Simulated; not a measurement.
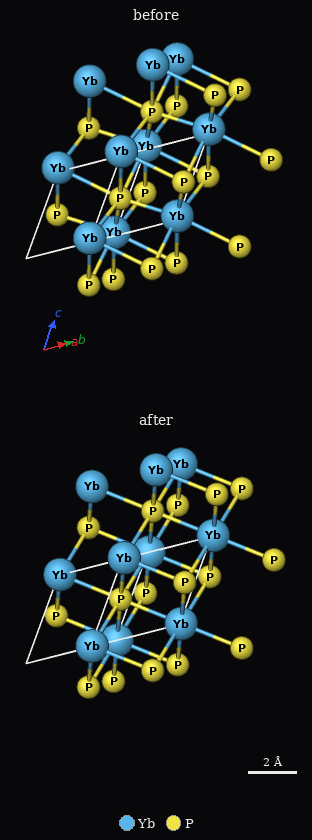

The structure of crystalline YbP (a generated structure, set up in P1) before (top) and after (bottom) a relaxation, at one scale.

Style: ball-and-stick. Shown: the cell of the calculation, reduced to other axes, repeated 1 × 1 × 2 with one cell outlined, from a free direction. Lengths and directions refer to the drawn axes.

The start is a swapped structure.

The calculation used DFT, PAW plane waves, r2SCAN+U, spin-orbit. Settings: plane-wave cutoff 500 eV; k-point mesh 6 × 6 × 6; occupations fermi dirac; smearing width 0.0396 eV; spin-orbit; potentials kind: paw_fr; cell and atoms relaxed; force threshold 0.03 eV/Å; at most 80 steps.

What changed between the two?

Answer. The largest moves relative to the cell, 0.17 Å, are those of Yb and P atoms. Largest moves by element: Yb 0.17 Å, P 0.17 Å. The volume changes by +5.0 %, with a 3.916 → 3.981 Å (+1.7 %), b = c 3.916 → 3.980 Å (+1.6 %). Among the contacts that change: P–Yb 2.488 → 2.814 Å, P–Yb 3.060 → 2.814 Å, P–Yb 2.624 → 2.814 Å, P–Yb 2.944 → 2.814 Å. Bond angles that change, for instance: P–Yb–P 166.5° → 180.0°, Yb–P–Yb 166.5° → 180.0°, Yb–P–Yb 168.0° → 180.0°. The space group (tolerance 0.01 Å) goes from P1 (No. 1) to Fm-3m (No. 225). After 4 accepted moves (5 points after the start) the energy has fallen by 205 meV per atom. The largest force component goes from 2.1 to 0.00013 eV/Å. The pressure goes from 6.99 to 0.00 GPa. At 1 point the geometry stayed and the basis and grid were re-selected for the new cell (energy shift of 0.1 meV per atom at most each time). The run took 7.6 min on 2 threads of Arm Neoverse V1, with other jobs on the host, peak memory 1.2 GiB.
